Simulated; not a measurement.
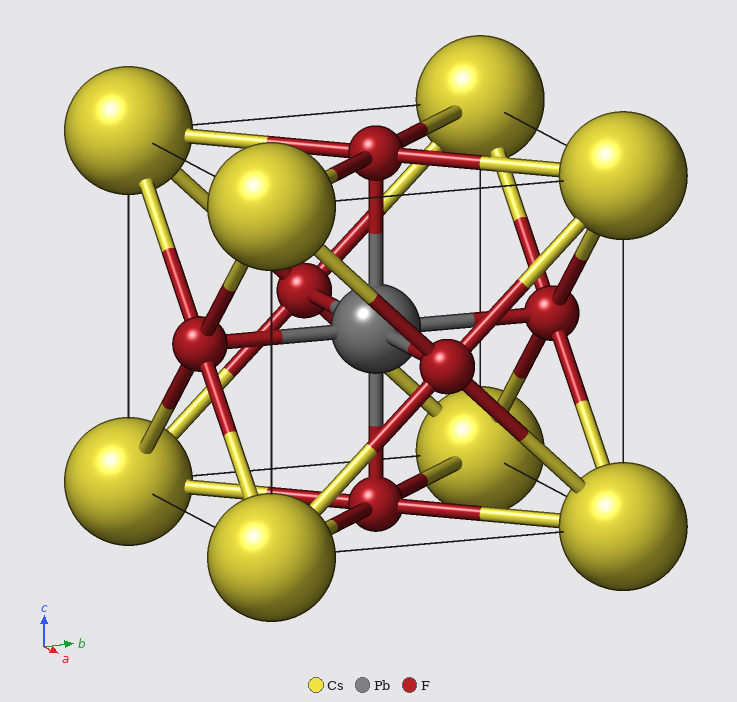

Crystal structure, ball-and-stick style, seen slightly off an axis. The frame is the conventional unit cell; atoms at its boundary are shown with their periodic copies.

CsPbF3, space group P4/mmm (No. 123), a = 5.028 Å, b = 5.028 Å, c = 4.759 Å, α = 90.00°, β = 90.00°, γ = 90.00°. The model was built from a structure type filled with these elements by a generator (whether the compound takes this form wasn't checked). The cell was then strained or its atoms displaced on purpose. It was run through an electronic-structure code as a DFT input.

This one geometry was computed with an electronic-structure code (DFT, plane waves, PAW) at three levels of theory: r2SCAN, HSE06 and PBE. It was relaxed with r2SCAN and then strained.

Which level gives the highest pressure at this volume, and what does that say about its equilibrium volume?

Answer. Highest: PBE (-0.5 GPa), which points to the largest equilibrium volume. Lowest, with the smallest volume: r2SCAN (-2.3 GPa). Levels within 0.5 GPa of each other can't be told apart.

How does the band gap change with the level of theory?

Answer. PBE: a gap of 2.92 eV, direct; r2SCAN: a gap of 3.33 eV, direct; HSE06: a gap of 4.00 eV, direct.

Collect the results in a table.

Answer.
| level | cutoff (eV) | k-mesh of the run's cell | gap (eV) | pressure (GPa) |
| --- | --- | --- | --- | --- |
| r2SCAN | 500 | 6×6×6 | 3.33 | -2.3 |
| HSE06 | 420 | 4×4×4 | 4.00 | -1.4 |
| PBE | 420 | 6×6×6 | 2.92 | -0.5 |

Gaps are taken on the k-mesh, the band path or extra points of each run.

Wall time of the runs with 5 atoms in the input: PBE single point, 3.1 s; r2SCAN single point, 8 s; HSE06 single point, 68 s. They ran on 2 threads of AMD EPYC 7R13 (Zen 3). Launch command: `dft run input.yaml --threads 2 --pin off --max-ram 2211MiB --backend cpu --events-out ev --progress --plain --runs-dir out`. Each time covers all that its run computed. The hosts were shared with other jobs. The program was a development build.
